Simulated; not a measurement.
System: fluorite-type MgF₂, space group Fm-3m (No. 225), 3 atoms in the primitive cell, relaxed with r2SCAN; cubic a = 4.923 Å. Starting point: PBE, built-in PAW set, no spin polarisation, no spin-orbit coupling, 6×6×6 k mesh, 420 eV cutoff, fixed occupations. Many-body step: G0W0 with empty bands 89, screening cutoff 120 eV and frequency treatment contour deformation.

In PBE the smallest gap over these k points is 6.49 eV, with direct gaps of 7.17 eV at Γ, 11.47 eV at X and 13.22 eV at L.

> What does G0W0 give?

Over the k points that were corrected, the smallest gap goes from 6.49 eV in PBE (X to Γ) to 10.18 eV in G0W0 (X to Γ), a change of +3.69 eV (+57 %). Counted from the valence top, the lowest empty level moves by +3.69 eV at Γ, +3.53 eV at X and +3.94 eV at L; over the 13 points that were corrected the shifts run from +3.53 to +4.12 eV: a spread of 0.59 eV on a mean of 3.88 eV, so one scissor shift doesn't describe this level. The top filled level also moves against the valence top, by −0.30 eV at L. Down to 1.9 eV under the top, the filled levels drop by about 0.16 eV more for each eV of depth, so the valence band is stretched by about 16 %.

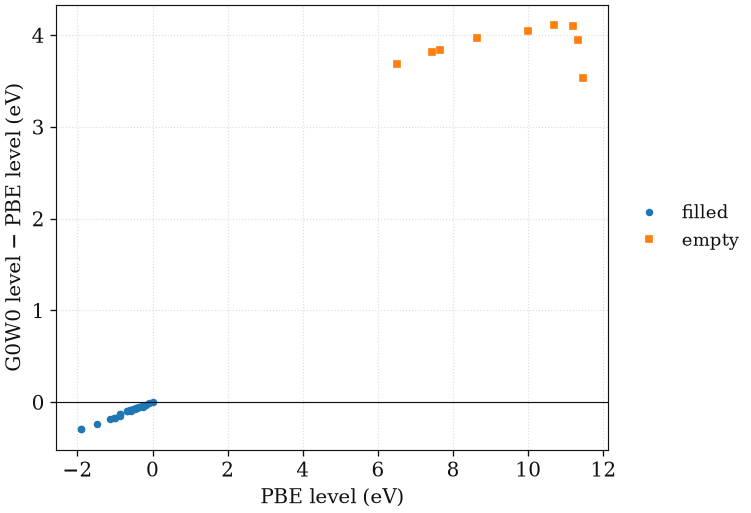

Change of each level from PBE to G0W0 against its PBE energy, both sets counted from their own valence top.

```csv
k point,PBE direct gap (eV),G0W0 direct gap (eV)
Γ,7.17,10.95
X,11.47,15.00
L,13.22,17.46
```

The usual form of MgF2 is rutile. Bands, cutoffs and mesh are finite, so these values aren't at the basis limit.

Timing: the run behind this (3 atoms in its input) took 18 s (wall time) on one NVIDIA H100 GPU, with 2 threads of AMD EPYC 7R13 (Zen 3). The host was shared, and the program was a development build.
